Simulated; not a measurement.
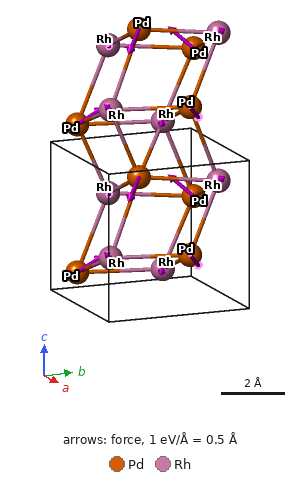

Starting geometry of a crystal of PdRh (built on the FeSi (B20)_198 type) (coarse preliminary run) with the computed forces as purple arrows. Style: ball-and-stick. Shown: the cell of the calculation, repeated 1 × 1 × 2 with one cell outlined, slightly off an axis.

Case: FeSi (B20) type (P2_13, No. 198).

All numbers below come from DFT PBE, scalar-relativistic, plane waves, PAW. Set-up: plane-wave cutoff 420 eV; k-point mesh 4 × 4 × 4; occupations gaussian; smearing width 0.1 eV; no spin polarisation; cell and atoms relaxed; force threshold 0.04 eV/Å; at most 70 steps.

What follows when this structure is relaxed?

Answer. It isn't relaxed: the largest force vector, on Pd atoms, is 2.20 eV/Å. The atoms end up moving mostly along the starting forces (cosine between the two patterns 1.00). The largest moves relative to the cell, 0.15 Å, are those of Pd atoms. Largest moves by element: Pd 0.15 Å, Rh 0.05 Å. The volume changes by +7.0 %, with a = b = c 4.848 → 4.959 Å (+2.3 %). Some distances before and after: Pd–Rh 2.431 → 2.588 Å, Pd–Rh 2.536 → 2.675 Å, Pd–Rh 2.728 → 2.661 Å. The space group stays P2_13 (No. 198). The energy falls by 136 meV per atom in 3 accepted moves (4 points after the start). The largest force component goes from 1.3 to 0.0035 eV/Å. Pressure: 19.16 GPa at the start and −0.01 GPa at the end. The SCF was repeated once at an unchanged geometry on a basis and grid sized afresh for the cell, which shifted the energy by 0.5 meV per atom at most. The run took 24 s on 1 thread of Intel(R) Xeon(R) 6975P-C (Granite Rapids), with other jobs on the host, peak memory 0.46 GiB.
